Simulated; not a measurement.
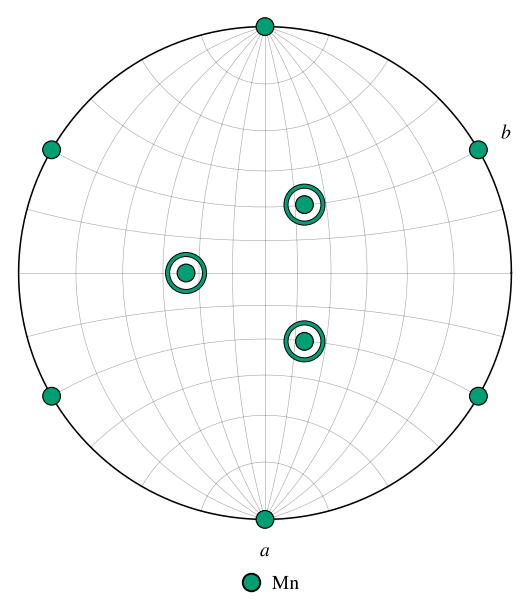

For Mn, the geometry relaxed with DFT, PBEsol, plane waves (420 eV) with PAW, scalar-relativistic; the starting structure was generated, so it need not be a known form of this composition: directions from one manganese atom at (2/3, 1/3, 3/4) to its bonded neighbours, in stereographic projection down c (filled: above the plane of the page or in it, open: below). The drawing is computed from the coordinates (standard cell, symmetry found to 0.002 Å).

Neighbours are counted up to 2.73 Å for Mn.

```cif
data_structure
_symmetry_space_group_name_H-M 'P 1'
_symmetry_Int_Tables_number 1
_cell_length_a 2.4516
_cell_length_b 2.4516
_cell_length_c 3.9644
_cell_angle_alpha 90.000
_cell_angle_beta 90.000
_cell_angle_gamma 120.000
_cell_volume 20.63
loop_
_atom_site_label
_atom_site_type_symbol
_atom_site_fract_x
_atom_site_fract_y
_atom_site_fract_z
_atom_site_occupancy
Mn1 Mn 0.66667 0.33333 0.75000 1
Mn2 Mn 0.33333 0.66667 0.25000 1
```

**How many neighbours are there, and at what angles?**

12: 6 Mn at 2.44 Å, 6 Mn at 2.45 Å. Angles between bonds: 60° (24×), 90° (12×), 109° (3×), 120° (18×), 146° (6×), 180° (3×).

**What is the site's symmetry in the crystal?**

Point group -6m2 (D3h), order 12: one −6 axis, three twofold axes, four mirror planes. In P6₃/mmc (No. 194) this is Wyckoff position 2c.

The PBEsol relaxation behind this (2 atoms in its input) needed 13 min of wall time on 2 threads of Intel Xeon 6975P-C (Granite Rapids). The command was `dft run input.yaml --threads 2 --pin off --max-ram 5120MiB --backend cpu --events-out ev --progress --plain --runs-dir out`. The host was shared, so the time is rough. The program was a development build.
